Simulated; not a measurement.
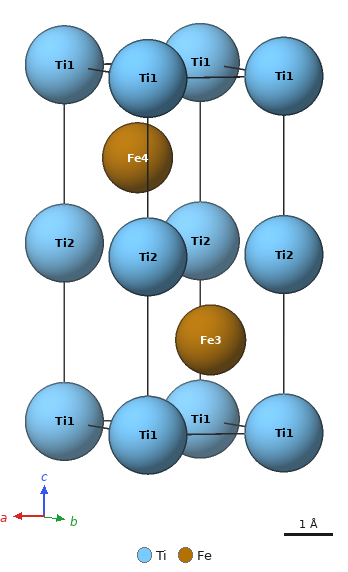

This is the input geometry for a relaxation of a crystal of TiFe (built on the nickel arsenide_194 type). Style: spheres-only. Shown: the cell of the calculation, from a free direction.

Case: nickel arsenide type (P6_3/mmc, No. 194).

These are results of DFT PBE, scalar-relativistic, plane waves, PAW, not measurements.

Input
```yaml
crystal:
  lattice:
    - [2.8748000156, 0.0, 0.0]
    - [-1.4374000078, 2.4896498443, 0.0]
    - [0.0, 0.0, 7.5390007569]
  atoms:
    - { symbol: Ti, position: [0.0, 0.0, 0.0], spin: -0.18 }
    - { symbol: Ti, position: [0.0, 0.0, 0.5], spin: -0.18 }
    - { symbol: Fe, position: [0.3333333333, 0.6666666667, 0.25], spin: 0.72 }
    - { symbol: Fe, position: [0.6666666667, 0.3333333333, 0.75], spin: 0.72 }
basis:
  ecutwfc: 420
kpoints:
  mp_grid: { grid: [18, 18, 6] }
hamiltonian:
  xc: pbe
scf:
  occupations: { method: gaussian, width: 0.1 }
output:
  forces: true
  stress: true
  eigenvalues: true
  populations: true
magnetization:
  spin_polarized: true
relax:
  adjacent_minimum: "off"
  f_tol: 0.01
  max_steps: 80
  cell: { stress_tol: 0.05 }
```

Command:
```bash
dft run input.yaml --threads 1 --pin off --max-ram 2560MiB --backend cpu --events-out ev --progress --plain --runs-dir out
```

Predict the outcome.

Answer. Over 3 accepted moves (4 points after the start) the energy falls by 0.5 meV per atom. All forces vanish by symmetry, so only the cell relaxes. The pressure goes from 1.16 to 0.00 GPa. The SCF was repeated once at an unchanged geometry on a basis and grid sized afresh for the cell, which shifted the energy by less than 0.05 meV per atom at most. The atoms keep their places relative to the cell (all moves are under 0.005 Å). The drawn cell changes as follows: a = b 2.875 → 2.889 Å (+0.5 %), c 7.539 → 7.536 Å (0.0 %); the volume changes by +0.9 %. Among the contacts that change: Fe3–Fe3 2.875 → 2.889 Å, Ti1–Ti1 2.875 → 2.889 Å, Ti1–Fe3 2.511 → 2.516 Å. The space group stays P6_3/mmc (No. 194). The run may lie on a higher electronic state than the lowest, so the end point isn't shown to be the ground-state structure. Cost: 3.7 min on 1 thread of Arm Neoverse V1 (shared host), peak memory 0.69 GiB.

The structure at the end:

```
Ti Fe
1.0
     2.88854    0.00000    0.00000
    -1.44427    2.50155    0.00000
     0.00000    0.00000    7.53602
Ti Fe
2 2
Direct
  0.00000 0.00000 0.00000
  0.00000 0.00000 0.50000
  0.33333 0.66667 0.25000
  0.66667 0.33333 0.75000
```
